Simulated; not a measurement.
**What a change does: band-structure calculation on SrTiO3**

System: SrTiO3 (Pm-3m, 5 atoms in the cell).
Method of run A: DFT, PBE, plane waves, PAW, no spin polarisation.

The structure was built on a prototype by a generator; it need not be a known phase. The geometry comes from this level: r2SCAN (a point of a series of strains). Text and figures count atoms from 1; the logs count them from 0 in places.

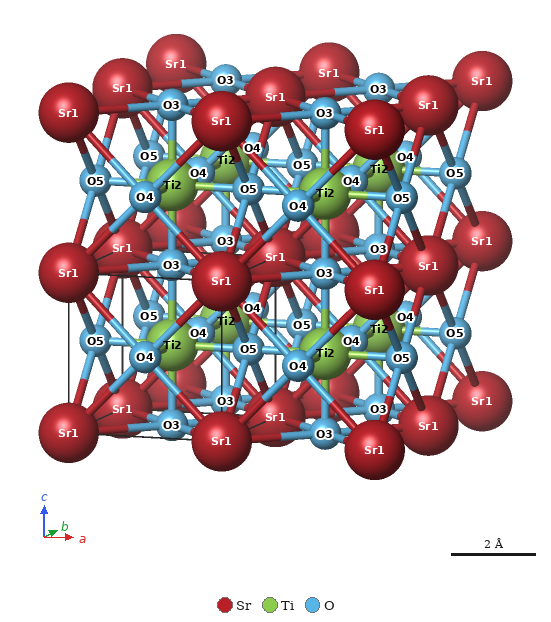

**Figure 1.** The structure as given in the input (ball-and-stick view of the cell of the calculation, repeated 2 × 2 × 2, seen slightly off an axis; atoms are numbered from 1 in the order of the input).

## The input, run A
```yaml
crystal:
  lattice:
    - [3.9068515106, 0.0, 0.0]
    - [0.0, 3.9068515106, 0.0]
    - [0.0, 0.0, 3.9068515106]
  atoms:
    - { symbol: Sr, position: [0.0, 0.0, 0.0] }
    - { symbol: Ti, position: [0.5, 0.5, 0.5] }
    - { symbol: O, position: [0.5, 0.5, 0.0] }
    - { symbol: O, position: [0.5, 0.0, 0.5] }
    - { symbol: O, position: [0.0, 0.5, 0.5] }
kpoints:
  mp_grid: { grid: [6, 6, 6] }
  band_path:
    path: [[0.0, 0.0, 0.0], [0.0, 0.5, 0.0], [0.5, 0.5, 0.0], [0.5, 0.5, 0.5]]
    npoints: 1
hamiltonian:
  xc: pbe
scf:
  occupations: { method: fermi_dirac, width: 0.02 }
  n_extra_bands: 5
output:
  forces: true
  stress: true
  eigenvalues: true
```

Hardware: 2 threads of an x86-64 CPU, shared host.

## Output, shortened to warnings, some set-up lines, iterations and results (run A)
```
Basis set: ecut = 420 eV, 1189 PW (Γ), exchange–correlation on 54×54×54 points (8 copies of the dense FFT grid, shifted against one another)
Symmetry: 48 space group operations
k-points: 20 of 216
Initial density: superposition of atomic densities (neutral atoms: chi_scale 0, normalization atom), corrected by the library's trained network
[...]
SCF iter   1: F=—  HF=-7754.468146 eV  |F-HF|=—  |Δ(HF+E_count)|=         —  Δρ=1.98e-3  dr2=1.29e-3  ethr=1.77e-3  ⟨swp⟩=7.7  Hψ=2677  notcnv=0
SCF iter   2: F=—  HF=-7754.470466 eV  |F-HF|=—  |Δ(HF+E_count)|=   2.32e-3  Δρ=9.22e-4  dr2=2.11e-4  ethr=3.22e-6  ⟨swp⟩=3.4  Hψ=1158  notcnv=0  defer=9
SCF iter   3: F=—  HF=-7754.470588 eV  |F-HF|=—  |Δ(HF+E_count)|=   1.22e-4  Δρ=2.28e-4  dr2=1.90e-5  ethr=5.29e-7  ⟨swp⟩=2.3  Hψ=666  notcnv=0  defer=11
SCF iter   4: F=—  HF=-7754.469980 eV  |F-HF|=—  |Δ(HF+E_count)|=   6.08e-4  Δρ=6.42e-5  dr2=2.96e-6  ethr=4.75e-8  ⟨swp⟩=2.0  Hψ=876  notcnv=0  defer=10
SCF iter   5: F=—  HF=-7754.469980 eV  |F-HF|=—  |Δ(HF+E_count)|=   2.29e-7  Δρ=2.39e-5  dr2=4.90e-7  ethr=7.41e-9  ⟨swp⟩=1.9  Hψ=510  notcnv=0  defer=10
SCF iter   6: F=-7754.469980 eV  HF=-7754.469980 eV  |F-HF|=2.97e-8  |Δ(HF+E_count)|=   5.49e-8  Δρ=5.24e-6  dr2=3.84e-8  ethr=2.50e-10  ⟨swp⟩=8.6  Hψ=2255  notcnv=0
SCF 1 converged in 6 iterations: F = -7754.469980 eV  dr2 = 3.84e-8
NSCF: frozen V_eff on 4 k-points
SCF converged after 6 iterations
Free energy (F): -7754.469980 eV
Harris-Foulkes:  -7754.469980 eV  (|F-HF|=2.97e-8)
Internal energy: -7754.469980 eV  (E = F + TS)
E sigma→0 (E₀):  -7754.469980 eV
Fermi energy:    10.919007 eV
--- Per-component energies (eV) ---
  E_band       = -205.572613
  E_kinetic    = 1048.382338
  E_local      = -2385.973723  (includes V_loc(G=0)·N_el)
  E_nonlocal   = 348.023245
  E_hartree    = 835.394222
  E_xc         = -496.637044
  E_vxc        = -572.479275  (∫ρ·V_xc dr)
  E_paw        = -4213.734580  (= ΣΔE_a)
  E_vpaw       = -314.316200  (= ΣTr[D̂ρ^β])
  E_aug_tail   = 0.007574  (compensation charges beyond the density's cutoff)
  E_ewald      = -2889.932013
  E_smearing   = -0.000000  (= −TS)
  E_closure    = -0.000000  (closes the sum)
  Σ components = -7754.469980   (vs F -7754.469980, Δ=0.00e0)
--- Forces (eV/Å), atoms counted from 1 ---
  atom   1  Sr    -0.00000000     0.00000000    -0.00000000
  atom   2  Ti     0.00000000     0.00000000     0.00000000
  atom   3  O     -0.00000000     0.00000000     0.00000000
  atom   4  O      0.00000000    -0.00000000     0.00000000
  atom   5  O      0.00000000     0.00000000     0.00000000
  max |Σ_I F_I| component: 8.27e-29 eV/Å
--- Stress (GPa, compression-positive) ---
        4.056889      -0.000000      -0.000000
        0.000000       4.056889       0.000000
        0.000000       0.000000       4.056889
  P = ⅓ Tr σ = 4.0569 GPa (40.569 kbar)
```

For run B the input was changed thus:
```diff
-    - [3.9068515106, 0.0, 0.0]
+    - [3.7115089351, 0.0, 0.0]
-  mp_grid: { grid: [6, 6, 6] }
+  mp_grid: { grid: [8, 6, 6] }
```

How does run B compare with run A?

With the same functional and potentials, run B lies 53.6 meV per atom higher (other lines of the input change too). The pressure goes from 4.06 to 15.67 GPa. The volume per atom goes from 11.93 to 11.33 Å³. The number of SCF iterations is the same. The irreducible k-points go from 20 to 50. The plane waves at Γ go from 1189 to 1101.

## Output, shortened to warnings, some set-up lines, iterations and results (run B)
```
Basis set: ecut = 420 eV, 1101 PW (Γ), exchange–correlation on 50×54×54 points (8 copies of the dense FFT grid, shifted against one another)
Symmetry: 16 space group operations
k-points: 50 of 288
Initial density: superposition of atomic densities (neutral atoms: chi_scale 0, normalization atom), corrected by the library's trained network
[...]
SCF iter   1: F=—  HF=-7754.199281 eV  |F-HF|=—  |Δ(HF+E_count)|=         —  Δρ=2.15e-3  dr2=1.31e-3  ethr=1.77e-3  ⟨swp⟩=7.4  Hψ=6639  notcnv=0
SCF iter   2: F=—  HF=-7754.201846 eV  |F-HF|=—  |Δ(HF+E_count)|=   2.56e-3  Δρ=9.80e-4  dr2=1.55e-4  ethr=3.26e-6  ⟨swp⟩=3.3  Hψ=2984  notcnv=0  defer=25
SCF iter   3: F=—  HF=-7754.201970 eV  |F-HF|=—  |Δ(HF+E_count)|=   1.24e-4  Δρ=3.42e-4  dr2=2.32e-5  ethr=3.87e-7  ⟨swp⟩=2.5  Hψ=1756  notcnv=0  defer=25
SCF iter   4: F=—  HF=-7754.201769 eV  |F-HF|=—  |Δ(HF+E_count)|=   2.01e-4  Δρ=5.36e-5  dr2=1.75e-6  ethr=5.79e-8  ⟨swp⟩=2.0  Hψ=2150  notcnv=0  defer=25
SCF iter   5: F=—  HF=-7754.201769 eV  |F-HF|=—  |Δ(HF+E_count)|=   7.84e-8  Δρ=1.83e-5  dr2=2.69e-7  ethr=4.38e-9  ⟨swp⟩=2.4  Hψ=1755  notcnv=0  defer=25
SCF iter   6: F=-7754.201769 eV  HF=-7754.201769 eV  |F-HF|=1.55e-8  |Δ(HF+E_count)|=   1.78e-8  Δρ=5.70e-6  dr2=2.78e-8  ethr=2.50e-10  ⟨swp⟩=8.8  Hψ=5773  notcnv=0
SCF 1 converged in 6 iterations: F = -7754.201769 eV  dr2 = 2.78e-8
NSCF: frozen V_eff on 4 k-points
SCF converged after 6 iterations
Free energy (F): -7754.201769 eV
Harris-Foulkes:  -7754.201769 eV  (|F-HF|=1.55e-8)
Internal energy: -7754.201769 eV  (E = F + TS)
E sigma→0 (E₀):  -7754.201769 eV
Fermi energy:    11.692444 eV
--- Per-component energies (eV) ---
  E_band       = -175.829089
  E_kinetic    = 1055.064435
  E_local      = -2324.483031  (includes V_loc(G=0)·N_el)
  E_nonlocal   = 348.618689
  E_hartree    = 817.615803
  E_xc         = -498.294876
  E_vxc        = -574.750163  (∫ρ·V_xc dr)
  E_paw        = -4214.677333  (= ΣΔE_a)
  E_vpaw       = -315.515972  (= ΣTr[D̂ρ^β])
  E_aug_tail   = 0.007585  (compensation charges beyond the density's cutoff)
  E_ewald      = -2938.053041
  E_smearing   = -0.000000  (= −TS)
  E_closure    = -0.000000  (closes the sum)
  Σ components = -7754.201769   (vs F -7754.201769, Δ=0.00e0)
--- Forces (eV/Å), atoms counted from 1 ---
  atom   1  Sr     0.00000000     0.00000000     0.00000000
  atom   2  Ti     0.00000000     0.00000000     0.00000000
  atom   3  O      0.00000000     0.00000000     0.00000000
  atom   4  O      0.00000000     0.00000000     0.00000000
  atom   5  O      0.00000000     0.00000000     0.00000000
  max |Σ_I F_I| component: 9.86e-30 eV/Å
--- Stress (GPa, compression-positive) ---
       26.683302       0.000000       0.000000
        0.000000      10.157710       0.000000
        0.000000       0.000000      10.157710
  P = ⅓ Tr σ = 15.6662 GPa (156.662 kbar)
```

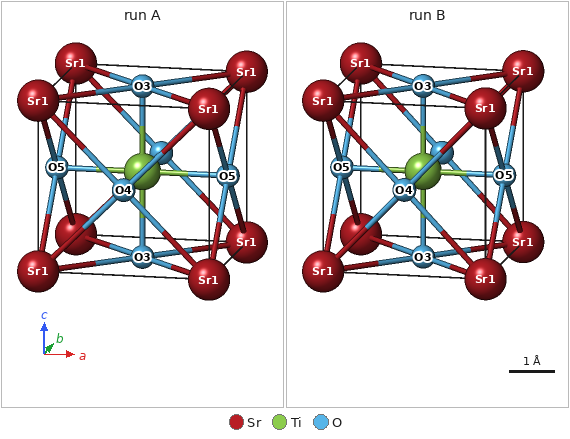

**Figure 2.** The two input geometries at one scale (ball-and-stick view of the cell of the calculation, seen slightly off an axis). The atoms keep their places relative to the cell (all moves are under 0.005 Å). The volume changes by −5.0 %, with a 3.907 → 3.712 Å (−5.0 %), b = c stay at 3.907 Å. Among the contacts that change: O–Ti 1.953 → 1.856 Å, O–Sr 2.763 → 2.694 Å.

## The two runs side by side

```csv
quantity,run A,run B
outcome,converged,converged
free energy per atom (eV),−1550.8940,−1550.8404
gap on the mesh (eV),1.88,1.90
pressure (GPa),4.06,15.67
volume per atom (Å³),11.93,11.33
largest force (eV/Å),0.000,0.000
SCF iterations,6,6
irreducible k-points,20,50
plane waves at Γ,1189,1101
wall time (shared host),3.6 s,5.4 s
```
